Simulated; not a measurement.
## Mending a single-point calculation on CdTe

System: CdTe (F-43m, 2 atoms in the cell).
Method of run 1: DFT, PBE, plane waves, PAW, no spin polarisation.

The structure was built on a prototype by a generator. Some settings of this run were made unusual or wrong on purpose. The geometry comes from this level: r2SCAN. Text and figures count atoms from 1; the logs count them from 0 in places.

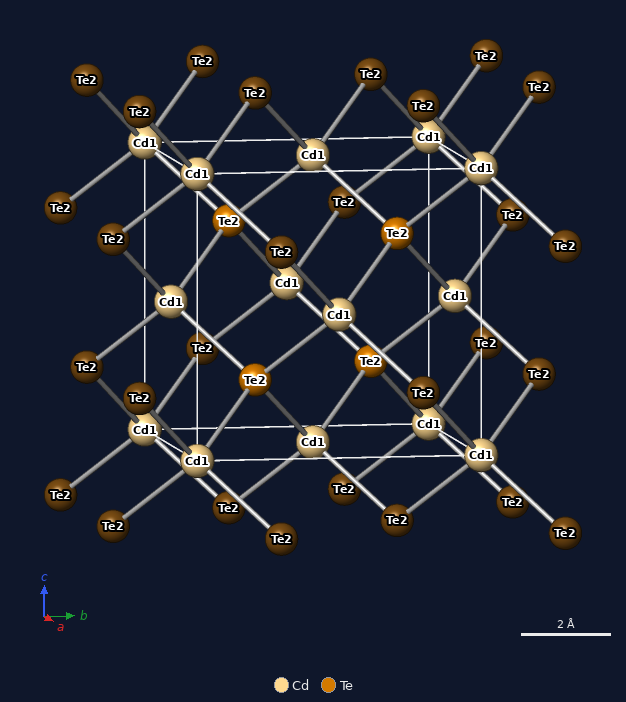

**Figure 1.** The structure as given in the input (ball-and-stick view of the cell 4 times as large as that of the calculation, set on its symmetry axes, seen slightly off an axis; neighbours outside the cell are drawn fainter; atoms are numbered from 1 in the order of the input). An atom can appear more than once, as a periodic image.

Input file, run 1:
```yaml
crystal:
  lattice:
    - [0.0, 3.2799551157, 3.2799551157]
    - [3.2799551157, 0.0, 3.2799551157]
    - [3.2799551157, 3.2799551157, 0.0]
  atoms:
    - { symbol: Cd, position: [0.0, 0.0, 0.0] }
    - { symbol: Te, position: [0.25, 0.25, 0.25] }
kpoints:
  mp_grid: { grid: [2, 4, 6] }
hamiltonian:
  xc: pbe
scf:
  occupations: { method: fixed }
  n_extra_bands: 4
output:
  forces: true
  stress: true
  eigenvalues: true
```

Launched with:
```bash
dft run input.yaml --threads 4 --pin off --max-ram 3686MiB --backend cpu --events-out ev --progress --plain --runs-dir out
```

Hardware: 4 threads of Arm Neoverse V2, 24 GiB of memory available, shared host.

Output, shortened to warnings, some set-up lines, iterations and results (run 1):
```
Warning: crystal.symmetry: narrowed to the stabiliser of the k-point mesh — unitary ops 24 → 2; excluded 22 operations that carry a point of the 2×4×6 mesh (shift [0, 0, 0]) off the mesh (the run samples exactly the mesh kpoints.mp_grid names, as under crystal.symmetry.detect: false, and its converged state has the mesh's symmetry, not the crystal's; ε∞, the Born charges and the force constants …
Basis set: ecut = 420 eV, 1411 PW (Γ), exchange–correlation on 64×64×64 points (8 copies of the dense FFT grid, shifted against one another)
Symmetry: 2 space group operations
k-points: 21 of 48 (time reversal used)
Initial density: superposition of atomic densities (neutral atoms: chi_scale 0, normalization atom), corrected by the library's trained network
[...]
SCF iter   1: F=—  HF=-15235.119888 eV  |F-HF|=—  |Δ(HF+E_count)|=         —  Δρ=2.44e-3  dr2=4.60e-3  ethr=1.77e-3  ⟨swp⟩=4.8  Hψ=1795  notcnv=0  defer=34
SCF iter   2: F=—  HF=-15235.119674 eV  |F-HF|=—  |Δ(HF+E_count)|=   2.14e-4  Δρ=1.08e-3  dr2=7.30e-4  ethr=1.28e-5  ⟨swp⟩=2.2  Hψ=866  notcnv=0  defer=39
SCF iter   3: F=—  HF=-15235.119888 eV  |F-HF|=—  |Δ(HF+E_count)|=   2.14e-4  Δρ=2.46e-4  dr2=5.67e-5  ethr=2.03e-6  ⟨swp⟩=2.0  Hψ=699  notcnv=0  defer=41
SCF iter   4: F=—  HF=-15235.119891 eV  |F-HF|=—  |Δ(HF+E_count)|=   3.78e-6  Δρ=5.15e-5  dr2=1.67e-6  ethr=1.57e-7  ⟨swp⟩=2.0  Hψ=772  notcnv=0  defer=31
SCF iter   5: F=—  HF=-15235.119894 eV  |F-HF|=—  |Δ(HF+E_count)|=   2.15e-6  Δρ=1.27e-5  dr2=1.11e-7  ethr=4.65e-9  ⟨swp⟩=2.0  Hψ=756  notcnv=0  defer=38
SCF iter   6: F=-15235.119894 eV  HF=-15235.119894 eV  |F-HF|=4.30e-9  |Δ(HF+E_count)|=   9.31e-8  Δρ=3.22e-6  dr2=6.47e-9  ethr=2.78e-10  ⟨swp⟩=8.3  Hψ=2266  notcnv=0
SCF 1 converged in 6 iterations: F = -15235.119894 eV  dr2 = 6.47e-9
SCF converged after 6 iterations
Free energy (F): -15235.119894 eV
Harris-Foulkes:  -15235.119894 eV  (|F-HF|=4.30e-9)
Internal energy: -15235.119894 eV  (E = F + TS)
E sigma→0 (E₀):  -15235.119894 eV
Fermi energy:    7.019708 eV
--- Per-component energies (eV) ---
  E_band       = -803.118935
  E_kinetic    = 685.505056
  E_local      = -5499.889163  (includes V_loc(G=0)·N_el)
  E_nonlocal   = -276.550297
  E_hartree    = 2767.183212
  E_xc         = -300.815975
  E_vxc        = -325.482892  (∫ρ·V_xc dr)
  E_paw        = -8746.183009  (= ΣΔE_a)
  E_vpaw       = -921.066805  (= ΣTr[D̂ρ^β])
  E_aug_tail   = -0.000164  (compensation charges beyond the density's cutoff)
  E_ewald      = -3864.369555
  E_smearing   = -0.000000  (= −TS)
  E_closure    = 0.000000  (closes the sum)
  Σ components = -15235.119894   (vs F -15235.119894, Δ=0.00e0)
--- Forces (eV/Å), atoms counted from 1 ---
  atom   1  Cd    -0.14510049    -0.00987333     0.00987333
  atom   2  Te     0.14508492     0.00987026    -0.00987026
  max |Σ_I F_I| component: 1.56e-5 eV/Å
--- Stress (GPa, compression-positive) ---
        0.921274      -0.097997       0.097997
       -0.097997       2.002619       1.294704
        0.097997       1.294704       2.002619
  P = ⅓ Tr σ = 1.6422 GPa (16.422 kbar)
```

**Diagnose this run and give a change of the input that cures it.**

Some settings of this run were drawn to be unusual or wrong. It converged; results that depend on the unusual settings are not reference values. The program warns: the k-point mesh lowers the symmetry that the run can use. The mesh needn't hold the band edges, so the true gap of this method can differ.

A run of the same system that converges differs from this input as follows (lines with − go, lines with + come):
```diff
-  mp_grid: { grid: [2, 4, 6] }
+  mp_grid: { grid: [4, 4, 4] }
```

Output, shortened to warnings, some set-up lines, iterations and results (run 2):
```
Basis set: ecut = 420 eV, 1411 PW (Γ), exchange–correlation on 64×64×64 points (8 copies of the dense FFT grid, shifted against one another)
Symmetry: 24 space group operations
k-points: 8 of 64 (time reversal used)
Initial density: superposition of atomic densities (neutral atoms: chi_scale 0, normalization atom), corrected by the library's trained network
[...]
SCF iter   1: F=—  HF=-15235.274102 eV  |F-HF|=—  |Δ(HF+E_count)|=         —  Δρ=7.00e-4  dr2=7.04e-4  ethr=1.77e-3  ⟨swp⟩=4.8  Hψ=683  notcnv=0  defer=11
SCF iter   2: F=—  HF=-15235.274225 eV  |F-HF|=—  |Δ(HF+E_count)|=   1.23e-4  Δρ=3.06e-4  dr2=5.68e-5  ethr=1.95e-6  ⟨swp⟩=4.0  Hψ=480  notcnv=0  defer=12
SCF iter   3: F=—  HF=-15235.274270 eV  |F-HF|=—  |Δ(HF+E_count)|=   4.51e-5  Δρ=1.08e-4  dr2=5.96e-6  ethr=1.58e-7  ⟨swp⟩=2.1  Hψ=319  notcnv=0  defer=12
SCF iter   4: F=—  HF=-15235.274297 eV  |F-HF|=—  |Δ(HF+E_count)|=   2.73e-5  Δρ=4.51e-5  dr2=1.13e-6  ethr=1.65e-8  ⟨swp⟩=2.0  Hψ=256  notcnv=0  defer=14
SCF iter   5: F=-15235.274309 eV  HF=-15235.274308 eV  |F-HF|=6.59e-7  |Δ(HF+E_count)|=   1.04e-5  Δρ=1.07e-5  dr2=6.04e-8  ethr=3.14e-9  ⟨swp⟩=2.0  Hψ=256  notcnv=0  defer=16
SCF iter   6: F=-15235.274309 eV  HF=-15235.274309 eV  |F-HF|=7.59e-9  |Δ(HF+E_count)|=   7.62e-7  Δρ=1.66e-6  dr2=2.74e-9  ethr=1.68e-10  ⟨swp⟩=6.5  Hψ=908  notcnv=0
SCF 1 converged in 6 iterations: F = -15235.274309 eV  dr2 = 2.74e-9
SCF converged after 6 iterations
Free energy (F): -15235.274309 eV
Harris-Foulkes:  -15235.274309 eV  (|F-HF|=7.59e-9)
Internal energy: -15235.274309 eV  (E = F + TS)
E sigma→0 (E₀):  -15235.274309 eV
Fermi energy:    6.982746 eV
--- Per-component energies (eV) ---
  E_band       = -803.924631
  E_kinetic    = 685.214246
  E_local      = -5499.078942  (includes V_loc(G=0)·N_el)
  E_nonlocal   = -276.639353
  E_hartree    = 2766.468543
  E_xc         = -300.772396
  E_vxc        = -325.424362  (∫ρ·V_xc dr)
  E_paw        = -8746.096688  (= ΣΔE_a)
  E_vpaw       = -920.935965  (= ΣTr[D̂ρ^β])
  E_aug_tail   = -0.000164  (compensation charges beyond the density's cutoff)
  E_ewald      = -3864.369555
  E_smearing   = -0.000000  (= −TS)
  E_closure    = 0.000000  (closes the sum)
  Σ components = -15235.274309   (vs F -15235.274309, Δ=0.00e0)
--- Forces (eV/Å), atoms counted from 1 ---
  atom   1  Cd     0.00000000    -0.00000000     0.00000000
  atom   2  Te    -0.00000000     0.00000000    -0.00000000
  max |Σ_I F_I| component: 1.39e-16 eV/Å
--- Stress (GPa, compression-positive) ---
        1.194879       0.000000       0.000000
       -0.000000       1.194879       0.000000
       -0.000000       0.000000       1.194879
  P = ⅓ Tr σ = 1.1949 GPa (11.949 kbar)
```

The two runs side by side:

```tsv
quantity	run 1	run 2
outcome	converged	converged
free energy per atom (eV)	−7617.5599	−7617.6372
gap on the mesh (eV)	0.63	0.65
pressure (GPa)	1.64	1.19
largest force (eV/Å)	0.146	0.000
SCF iterations	6	6
irreducible k-points	21	8
plane waves at Γ	1411	1411
wall time (shared host)	0.96 s	0.55 s
```

The free energy of run 2 is 77.2 meV per atom lower, which measures how much it depends on this numerical setting. The pressure goes from 1.64 to 1.19 GPa. The largest force goes from 0.146 to 0.000 eV/Å. The number of SCF iterations is the same. The irreducible k-points go from 21 to 8.
